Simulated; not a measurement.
NiCl2

```yaml
crystal:
  lattice:
    - [5.69501, 5.69501, 0.00000]
    - [-5.69501, 5.69501, 0.00000]
    - [0.00000, 0.00000, 3.55115]
  atoms:
    - { symbol: Ni, position: [0.00000, 0.00000, 0.00000] }
    - { symbol: Ni, position: [0.50000, 0.50000, 0.00000] }
    - { symbol: Ni, position: [0.00000, 0.50000, 0.50000] }
    - { symbol: Ni, position: [0.50000, 0.00000, 0.50000] }
    - { symbol: Cl, position: [0.30522, 0.00000, 0.00000] }
    - { symbol: Cl, position: [0.80522, 0.50000, 0.00000] }
    - { symbol: Cl, position: [0.19478, 0.50000, 0.00000] }
    - { symbol: Cl, position: [0.69478, 0.00000, 0.00000] }
    - { symbol: Cl, position: [0.00000, 0.19478, 0.50000] }
    - { symbol: Cl, position: [0.50000, 0.69478, 0.50000] }
    - { symbol: Cl, position: [0.00000, 0.80522, 0.50000] }
    - { symbol: Cl, position: [0.50000, 0.30522, 0.50000] }
```

Space group P4₂/mnm; started from the rutile prototype, which need not be the ambient phase; spin-polarised.

All numbers below come from an electronic-structure code, DFT PBE, scalar-relativistic, plane waves, PAW.

In a PAW calculation such maps are meaningful between the atoms, not at the nuclei.

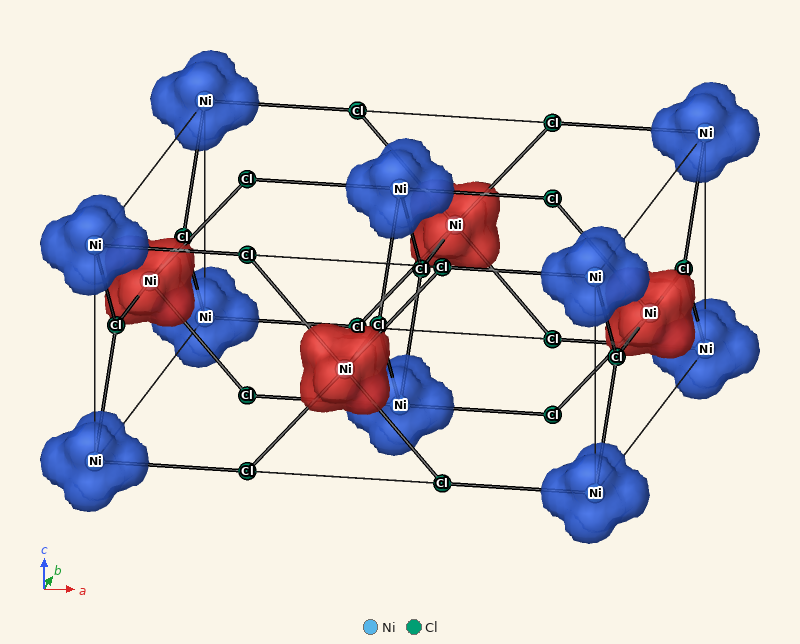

Figure 1. Isosurfaces of the magnetisation density (up minus down) at +0.15 (blue) and −0.15 e/Å³ (red), seen at an oblique angle. Sticks mark near contacts.

**Describe the spin distribution.**

The spin density sits on Ni: +1.3 μB (×2) and −1.3 μB (×2) in one cell of 12 atoms, with smaller moments on Cl (±0.06 μB): antiferromagnetic in this solution, which needn't be the ground state, with nearest magnetic neighbours parallel and the sign changing further off. The cell of the calculation (6 atoms) carries 0.0 μB of net spin moment.

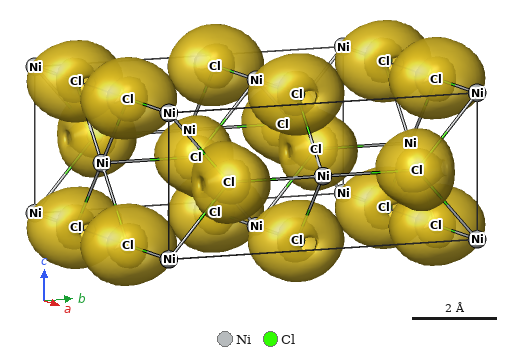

Figure 2. Isosurface of the ELF at 0.8 (yellow), seen slightly off an axis. Core shells and regions of very low density are left out. Sticks mark near contacts.

**Identify the bonds, lone pairs and shells in this picture.**

At this value the surface marks out eight regions wrapped around Cl (the valence shell of each), counted in one cell of 12 atoms. Any copies at cell faces, edges or corners count once. Profiles from the grid: Ni–Cl (2.37 Å): the ELF peaks at about 0.85 in the valence shell of Cl, 0.7 Å from its nucleus, and is about 0.40 at the midpoint. Ni–Cl (2.46 Å): the ELF peaks at about 0.85 in the valence shell of Cl, 0.7 Å from its nucleus, and is about 0.35 at the midpoint.

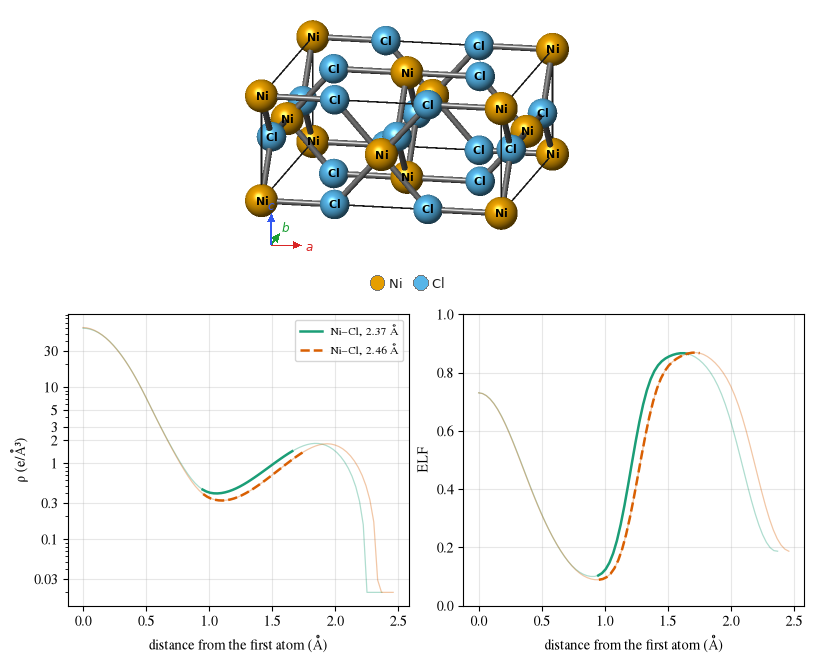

Figure 3. Valence electron density and electron localisation function along straight lines between neighbouring atoms. Thin, pale parts lie inside the atomic spheres. The structure is drawn too.

**What can be read from the curves?**

Ni–Cl (2.37 Å): ρ is about 0.44 e/Å³ halfway; the ELF peaks at about 0.85 in the valence shell of Cl, 0.7 Å from its nucleus, and is about 0.40 at the midpoint.
Ni–Cl (2.46 Å): ρ is about 0.36 e/Å³ halfway, with its minimum of 0.32 e/Å³ about 1.1 Å from Ni; the ELF peaks at about 0.85 in the valence shell of Cl, 0.7 Å from its nucleus, and is about 0.35 at the midpoint.

**Metal or insulator at this level of theory?**

It is gapped, with a Kohn–Sham gap of 0.40 eV on the k-point mesh, an upper bound to the gap of this method.

Timing: the PBE cell relaxation behind this (6 atoms in its input) took 4.2 min of wall time on one thread of Arm Neoverse V1, with a peak memory of 0.75 GiB. Command: `dft run input.yaml --threads 1 --pin off --max-ram 2560MiB --backend cpu --events-out ev --progress --plain --runs-dir out`. The host was shared with other jobs. The program was a development build.
